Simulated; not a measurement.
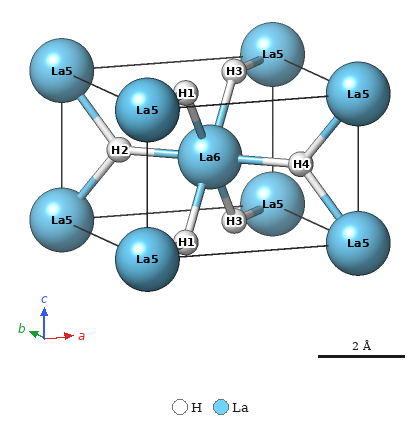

The structure as given in the input (ball-and-stick view of the cell of the calculation, seen slightly off an axis; atoms are numbered from 1 in the order of the input). Near neighbours in the crystal (not all of them lie inside the picture): H has 3 La at 2.30 Å; La has 6 H at 2.30 Å.

# Band-structure calculation of LaH₂

The run: band-structure calculation of LaH₂ (P4₂/mnm, 6 atoms in the cell). Method and program: DFT with PBE, PAW plane waves, spin–orbit coupling, Ueff = 5.41 eV on La f.

The structure is a generated one, with these elements put on the sites of a known structure type; it need not be a known phase. Figures and captions count atoms from 1; the log counts them from 0 in places.

Log
```
Warning: checkpoint.read: basis.xc_grid differs: saved 1, current 2 (points along each axis for each point of the dense box; where the key is left out runs that use forces, runs that use the stress, dielectric runs by a finite field, finite-displacement phonons, runs of phonons.displacement_patterns under a GGA or a meta-GGA, phonons by method: dfpt, dielectric runs by the response, runs on support functions, runs on PAW files under a meta-GGA or a hybrid on one, runs at kind: all_electron or under a hybrid on a GGA, runs under a text's formulas of a gradient, and runs on PAW files that evaluate rPW86 or Becke's exchange or LYP's correlation can take a finer level, which can go by the root key accuracy; a number is taken as typed: the saved number, typed, holds this deck to the state's level, where the deck is accepted there); the SCF iterates at this deck's level from the saved density; a trajectory continued from that state goes on on another energy surface; basis.xc_grid: 1, typed and accepted, keeps it on the saved one
H: projections on atomic orbitals take those of the free atom 1s1, of charge +0.00 (hamiltonian.pseudopotentials.projection_atoms); the dataset's partial waves leave at most 5.8e-14 of an orbital's norm unspanned inside its sphere
La: projections on atomic orbitals take those of the free atom [Kr 4d10] 4f0 5s2 5p6 5d1 6s2, of charge +0.00 (hamiltonian.pseudopotentials.projection_atoms); the dataset's partial waves leave at most 8.5e-6 of an orbital's norm unspanned inside its sphere
Engine: dft, aarch64-unknown-linux-gnu
Pseudopotentials: kind: paw_fr
Pseudopotential: H, paw_fr, valence charge 1, recommended cutoff 420 eV (normal), H.paw#standard-fr
Pseudopotential: La, paw_fr, valence charge 11, recommended cutoff 420 eV (normal), La.paw#standard-fr
Functional definition: PBE
  parameter kappa = 0.804
  parameter beta = 0.06672455060314922
  exchange = pbe_x(kappa = kappa, mu = beta*pi^2/3)
  correlation = pbe_c(beta = beta)
non-collinear run that drives no moment, with spin-orbit: no starting moment large enough to seed its density (crystal.atoms[].spin), no starting occupations that ask for one, no magnetisation constraint and no magnetic field, so the semilocal B_xc is pinned to zero
Crystal: 6 atoms, lattice volume = 100.892 Å³
Basis set: ecut = 420 eV, 1947 PW (Γ), exchange–correlation on 72×72×48 points (8 copies of the dense FFT grid, shifted against one another)
Bands: 38, of which v1, the nominal top of the filled ones, is band 26 counted from 1 (25 counted from 0)
Symmetry: 16 space group operations + 16 with time reversal
Magnetic group: BNS 136.496 (UNI 1156), of the structure as read, at distance tolerance 4.7e-5 Å
k-points: 18 of 80
Projection manifold: j_resolved (fully-relativistic pseudo-atomic orbitals)
Non-local potential: H, projectors of the file, l = 0: 2, l = 1: 2
Non-local potential: La, projectors of the file, l = 0: 3, l = 1: 4, l = 2: 4, l = 3: 6
PAW form: soft (Blöchl's): semilocal exchange-correlation on the pseudo side does not see the compensation charge
PAW one-centre angular grid: H, 110 points (default); XC on 64 Gauss nodes
PAW one-centre angular grid: La, 590 points (default); XC on 64 Gauss nodes
Initial density: read from a saved state, or passed on in memory by an earlier SCF of this step, an earlier step, the calling program or the single point that the run made first
Initial wavefunctions: pseudopotential atomic-orbital guess
Functional: x = pbe(κ = 0.804, μ = 0.2195149727645171), c = pbe(β = 0.06672455060314922)
iter 1 solved again at ethr=5.67e-6 eV; its pass at ethr=3.10e-3 eV (dr2=1.47e-3 eV) is discarded
SCF iter   1: F=—  HF=-12575.631716 eV  |F-HF|=—  |Δ(HF+E_count)|=         —  Δρ=2.11e-3  dr2=1.50e-3  dr2_m=0.00e0 (ungated)  ethr=5.67e-6  |M|=0.00e0 ∫|m|=0.00e0 μB  |m|>n=0.0e0 m-floor=0.0e0 τ_xc=0.0e0  β_m=0.30  ⟨swp⟩=2.7  Hψ=5762  notcnv=0
preconditioner: auto → Kerker (q_TF=auto, 2.176 Å⁻¹)  [metal: Δε(μ)=0.081 eV  Ē_g=5.237 eV  σ=0.100 eV  W_gap=0.20  n_scr=18 (ndim 8)  ℏωp=11.7 eV  f_vac=0.000  D(μ)=2.61/eV (n_scr^D=18)]
spin=Noncollinear: Kerker preconditioning applied to the charge; magnetization (m_x, m_y, m_z) channels mix plain (no charge-response kernel on spin).
SCF iter   2: F=—  HF=-12575.635253 eV  |F-HF|=—  |Δ(HF+E_count)|=   3.54e-3  Δρ=1.53e-3  dr2=9.26e-4  dr2_m=0.00e0 (ungated)  ethr=5.67e-6  |M|=0.00e0 ∫|m|=0.00e0 μB  |m|>n=0.0e0 m-floor=0.0e0 τ_xc=0.0e0  β_m=0.65  ⟨swp⟩=1.0  Hψ=684  notcnv=0
SCF iter   3: F=—  HF=-12575.638765 eV  |F-HF|=—  |Δ(HF+E_count)|=   3.51e-3  Δρ=2.48e-4  dr2=4.10e-5  dr2_m=0.00e0 (ungated)  ethr=3.56e-6  |M|=0.00e0 ∫|m|=0.00e0 μB  |m|>n=0.0e0 m-floor=0.0e0 τ_xc=0.0e0  β_m=0.82  ⟨swp⟩=3.0  Hψ=1198  notcnv=0
SCF iter   4: F=—  HF=-12575.638839 eV  |F-HF|=—  |Δ(HF+E_count)|=   7.40e-5  Δρ=4.11e-5  dr2=2.71e-6  dr2_m=0.00e0 (ungated)  ethr=1.58e-7  |M|=0.00e0 ∫|m|=0.00e0 μB  |m|>n=0.0e0 m-floor=0.0e0 τ_xc=0.0e0  β_m=0.91  ⟨swp⟩=2.3  Hψ=884  notcnv=0
SCF iter   5: F=—  HF=-12575.638841 eV  |F-HF|=—  |Δ(HF+E_count)|=   2.19e-6  Δρ=1.61e-5  dr2=3.48e-7  dr2_m=0.00e0 (ungated)  ethr=1.04e-8  |M|=0.00e0 ∫|m|=0.00e0 μB  |m|>n=0.0e0 m-floor=0.0e0 τ_xc=0.0e0  β_m=0.96  ⟨swp⟩=2.4  Hψ=952  notcnv=0
SCF iter   6: F=-12575.638841 eV  HF=-12575.638841 eV  |F-HF|=8.24e-9  |Δ(HF+E_count)|=   1.94e-7  Δρ=3.15e-6  dr2=9.08e-9  dr2_m=0.00e0 (ungated)  ethr=3.85e-10  |M|=0.00e0 ∫|m|=0.00e0 μB  |m|>n=0.0e0 m-floor=0.0e0 τ_xc=0.0e0  ⟨swp⟩=16.5  Hψ=5381  notcnv=0
SCF 1 converged in 6 iterations: F = -12575.638841 eV  dr2 = 9.08e-9
  greatest PAW one-centre occupation: 0.974 electrons in one spin orbital (limit 2), on the La atom at site 5 (counted from 0), in its partial waves of l = 0
```

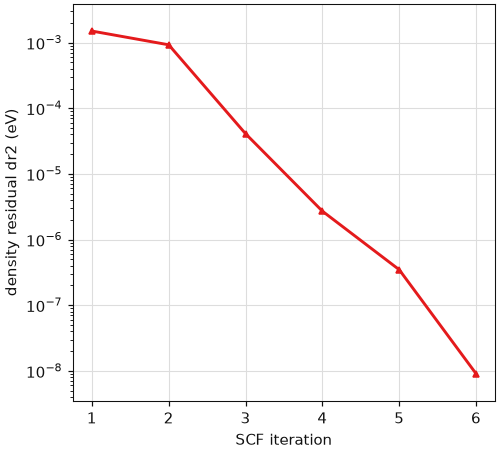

Convergence of the self-consistent field: density residual dr2 against the SCF iteration. The residual falls at every step.

```
NSCF: frozen V_eff on 71 k-points
SCF converged after 6 iterations
Magnetization: |M| = 0.0000 μB,  M = (+0.0000, +0.0000, +0.0000) μB
Absolute magnetization: 0.0000 μB (∫|m|)
  site 0: m = (+0.0000, +0.0000, +0.0000) μB, |m| = 0.0000 μB  (R = 0.95 Å)
  site 1: m = (+0.0000, +0.0000, +0.0000) μB, |m| = 0.0000 μB  (R = 0.95 Å)
  site 2: m = (+0.0000, +0.0000, +0.0000) μB, |m| = 0.0000 μB  (R = 0.95 Å)
  site 3: m = (+0.0000, +0.0000, +0.0000) μB, |m| = 0.0000 μB  (R = 0.95 Å)
  site 4: m = (+0.0000, +0.0000, +0.0000) μB, |m| = 0.0000 μB  (R = 0.95 Å)
  site 5: m = (+0.0000, +0.0000, +0.0000) μB, |m| = 0.0000 μB  (R = 0.95 Å)
Free energy (F): -12575.638841 eV
Harris-Foulkes:  -12575.638841 eV  (|F-HF|=8.24e-9)
Internal energy: -12575.550159 eV  (E = F + TS)
E sigma→0 (E₀):  -12575.594500 eV
Entropy (-TS):   -0.088682 eV (-14.780 meV/atom)
Fermi energy:    7.891952 eV
--- Per-component energies (eV) ---
  E_band       = -157.717250
  E_kinetic    = 442.910887
  E_local      = -894.466995  (includes V_loc(G=0)·N_el)
  E_nonlocal   = 192.380048
  E_hartree    = 286.272053
  E_xc         = -316.561994
  E_vxc        = -343.858621  (∫ρ·V_xc dr)
  E_hubbard    = 0.372445  (on-site DFT+U / exact-exchange correction)
  E_vhub       = 0.368538  (the Hubbard potential's part of the band-sum identity)
  E_paw        = -10842.412097  (= ΣΔE_a)
  E_vpaw       = -127.589245  (= ΣTr[D̂ρ^β])
  E_aug_tail   = -0.004964  (compensation charges beyond the density's cutoff)
  E_ewald      = -1444.039542
  E_smearing   = -0.088682  (= −TS)
  E_closure    = -0.000000  (closes the sum)
  Σ components = -12575.638841   (vs F -12575.638841, Δ=0.00e0)
--- Hubbard shell moments (per corrected site; Tr N, ν in electrons; μ in μ_B) ---
  shell 0: Tr N=0.0696  μ_S=(+0.0000, -0.0000, -0.0000)  μ_L=(+0.0000, +0.0000, -0.0000)  μ=(+0.0000, -0.0000, -0.0000)  ν=0.0003 along (-0.000, +0.000, +1.000)
  shell 1: Tr N=0.0696  μ_S=(-0.0000, +0.0000, +0.0000)  μ_L=(+0.0000, +0.0000, +0.0000)  μ=(-0.0000, +0.0000, +0.0000)  ν=0.0003 along (-0.000, -0.000, +1.000)
--- Forces (eV/Å), atoms counted from 1 ---
  atom   1  H     -0.06909814    -0.06909814     0.00000000
  atom   2  H      0.06909814    -0.06909814     0.00000000
  atom   3  H      0.06909814     0.06909814     0.00000000
  atom   4  H     -0.06909814     0.06909814     0.00000000
  atom   5  La     0.00000000    -0.00000000     0.00000000
  atom   6  La     0.00000000     0.00000000     0.00000000
  max |Σ_I F_I| component: 2.78e-17 eV/Å
--- Stress (GPa, compression-positive) ---
        2.572043       0.000000       0.000000
        0.000000       2.572043       0.000000
        0.000000       0.000000      11.546226
  P = ⅓ Tr σ = 5.5634 GPa (55.634 kbar)
--- Band table (eV; the first three rows and the last of 18) ---
  k-point 0: bands = ["-25.0970", "-25.0970", "-25.0115", "-25.0115", "-10.5292", "-10.5292", "-10.1897", "-10.1897", "-8.4181", "-8.4181", "-7.8178", "-7.8178", "-7.7418", "-7.7418", "-7.4895", "-7.4895", "2.1337", "2.1337", "3.0777", "3.0777", "5.7825", "5.7825", "6.0885", "6.0885", "6.7066", "6.7066", "7.3211", "7.3211", "8.2654", "8.2654", "10.8421", "10.8421", "10.9217", "10.9217", "11.7322", "11.7322", "11.7383", "11.7383"]
  k-point 1: bands = ["-25.0473", "-25.0473", "-24.9759", "-24.9759", "-10.5530", "-10.5530", "-10.2986", "-10.2986", "-8.2987", "-8.2987", "-8.1018", "-8.1018", "-7.8619", "-7.8619", "-7.7861", "-7.7861", "2.8711", "2.8711", "3.7302", "3.7302", "4.9444", "4.9444", "5.1365", "5.1365", "7.1260", "7.1260", "8.1549", "8.1549", "9.3028", "9.3028", "9.5746", "9.5746", "9.6256", "9.6256", "11.3494", "11.3494", "11.5571", "11.5571"]
  k-point 2: bands = ["-24.9573", "-24.9573", "-24.9284", "-24.9284", "-10.6349", "-10.6349", "-10.5533", "-10.5533", "-8.4502", "-8.4502", "-8.3429", "-8.3429", "-8.0299", "-8.0299", "-7.8286", "-7.8286", "3.9002", "3.9002", "3.9689", "3.9689", "4.2009", "4.2009", "4.6376", "4.6376", "8.3156", "8.3156", "8.3184", "8.3184", "8.3606", "8.3606", "9.0512", "9.0512", "9.6725", "9.6725", "10.0736", "10.0736", "11.7013", "11.7013"]
  k-point 17: bands = ["-24.9414", "-24.9414", "-24.9414", "-24.9414", "-10.6010", "-10.6010", "-10.6010", "-10.6010", "-8.4176", "-8.4176", "-8.4176", "-8.4176", "-7.9385", "-7.9385", "-7.9385", "-7.9385", "3.7167", "3.7167", "3.7167", "3.7167", "4.7729", "4.7729", "4.7729", "4.7729", "7.7032", "7.7032", "7.7032", "7.7032", "10.0471", "10.0471", "10.0471", "10.0471", "10.9869", "10.9869", "10.9869", "10.9869", "11.8052", "11.8052"]
Occupation matrices written to [file]
--- Löwdin populations: 6 sites ---
  site symbol       q [e]
     0      H      1.2110
     1      H      1.2110
     2      H      1.2110
     3      H      1.2110
     4     La     10.5561
     5     La     10.5561
  spilling = 0.001679 (of n_electrons = 26.000000)
--- Bader charges: 6 sites ---
  site symbol  charge [e]  shift [e]  m_x [muB]  m_y [muB]  m_z [muB]
     0      H     -0.7610     0.0000     0.0000     0.0000     0.0000
     1      H     -0.7610     0.0000     0.0000     0.0000     0.0000
     2      H     -0.7610     0.0000     0.0000     0.0000     0.0000
     3      H     -0.7610     0.0000     0.0000     0.0000     0.0000
     4     La      1.5221     0.0000     0.0000     0.0000     0.0000
     5     La      1.5221     0.0000     0.0000     0.0000     0.0000
  estimated error of the sums over rays = 2.9e-4 e
```

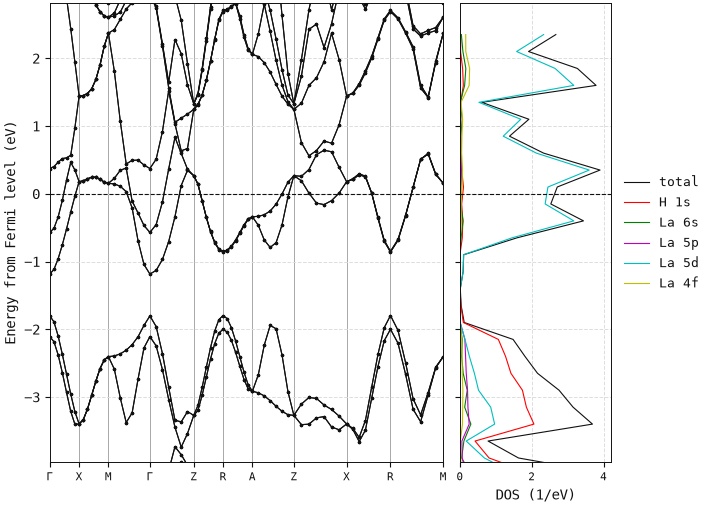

Band structure along Γ–X–M–Γ–Z–R–A–Z–X–R–M and density of states (projected on Löwdin-orthogonalised atomic shells), with energies from the Fermi level. Bands cross the Fermi level: a metal at this level of theory.

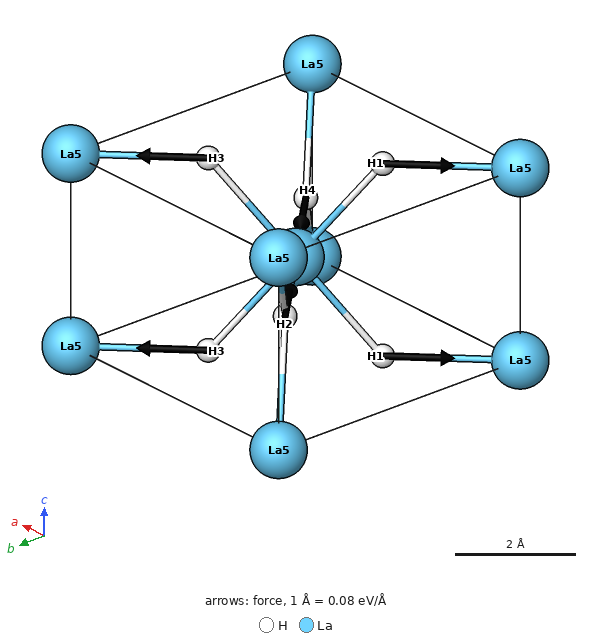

Forces on the atoms as black arrows (ball-and-stick view of the cell of the calculation, seen at an oblique angle; atoms are numbered from 1 in the order of the input). The largest act on all 4 H atoms (0.10 eV/Å). The geometry is not a stationary point of this energy.

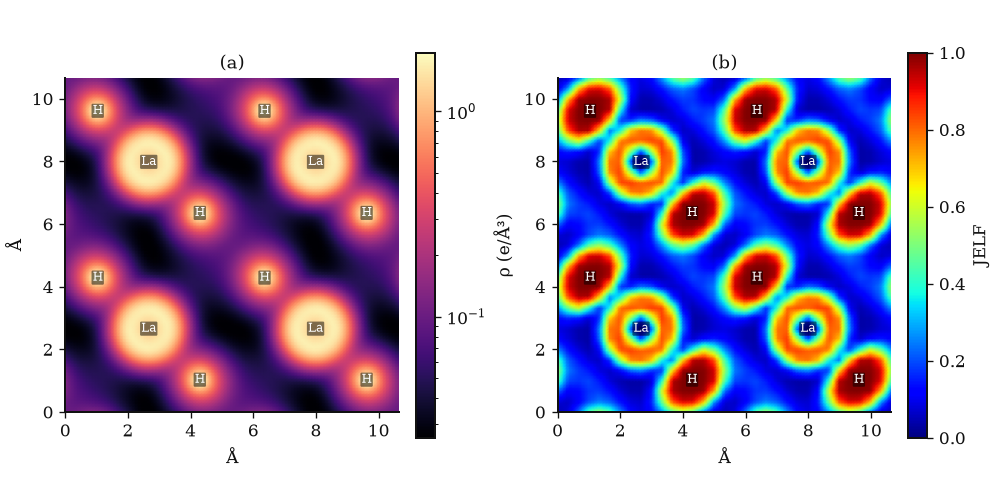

(a) valence pseudo-density; (b) current-corrected electron localisation function on the plane of lattice vectors 1 and 2 of the input at fractional height 0.500 along vector 3, 2 × 2 cells, interpolated from points about 0.3 Å apart. The plane passes within 0.2 Å of H and La sites. The density in this plane falls to 0.026 e/Å³ at its lowest. The fields are smooth PAW fields, not the true ones close to the nuclei.

This output came from the following input.

The input
```yaml
crystal:
  lattice:
    - [5.323564, 0.0, 0.0]
    - [0.0, 5.323564, 0.0]
    - [0.0, 0.0, 3.560004]
  atoms:
    - { symbol: H, position: [0.306, 0.306, 0.0] }
    - { symbol: H, position: [0.194, 0.806, 0.5] }
    - { symbol: H, position: [0.694, 0.694, 0.0] }
    - { symbol: H, position: [0.806, 0.194, 0.5] }
    - { symbol: La, position: [0.0, 0.0, 0.0] }
    - { symbol: La, position: [0.5, 0.5, 0.5] }
kpoints:
  mp_grid: { grid: [4, 4, 5], shift: [0, 0, 0] }
  band_path:
    path:
      - [0.0, 0.0, 0.0]
      - [0.0, 0.5, 0.0]
      - [0.5, 0.5, 0.0]
      - [0.0, 0.0, 0.0]
      - [0.0, 0.0, 0.5]
      - [0.0, 0.5, 0.5]
      - [0.5, 0.5, 0.5]
      - [0.0, 0.0, 0.5]
      - [0.0, 0.5, 0.0]
      - [0.0, 0.5, 0.5]
      - [0.5, 0.5, 0.0]
    npoints: 7
magnetization:
  noncollinear: true
  spin_orbit: true
scf:
  occupations: { method: fermi_dirac }
  lower_state_search: "off"
  max_iter: 200
hamiltonian:
  pseudopotentials: { kind: paw_fr }
  xc: pbe
  hubbard:
    projectors: all-electron-ortho-atomic
    sites: [{ species: La, l: f, u_eff: 5.41 }]
basis:
  ecutwfc: 420
  fft_grid_basis: typed
output:
  forces: true
  stress: true
  eigenvalues: true
  bader: true
  populations: true
  elf: true
  write_potential: true
  volumetric_format: npy
  dos:
    e_range: [-12, 8]
    de: 0.05
    projected: { site_lists: { H: [H], La: [La] } }
    method: { smearing: { sigma: 0.1, scheme: gaussian } }
checkpoint:
  read: saved_state
```

Launched with:
```bash
dft run input.yaml --threads 2 --pin off --max-ram 5120MiB --backend cpu --events-out ev --progress --plain --runs-dir out
```

Key numbers

```csv
quantity,value
outcome,converged
space group (tolerance 0.01 Å),P4₂/mnm (136)
electrons treated,26
free energy,−12575.6388 eV
Fermi energy,7.892 eV
net moment of the cell,0.00 μB
integrated absolute moment,0.00 μB
pressure,5.56 GPa
electronic character,metal
largest force (length of the vector),0.098 eV/Å
hardware,"2 threads of Arm Neoverse V1, 24 GiB of memory available, shared host"
wall time,70 s (CPU time 2.5 min)
peak memory,1.1 GiB
```
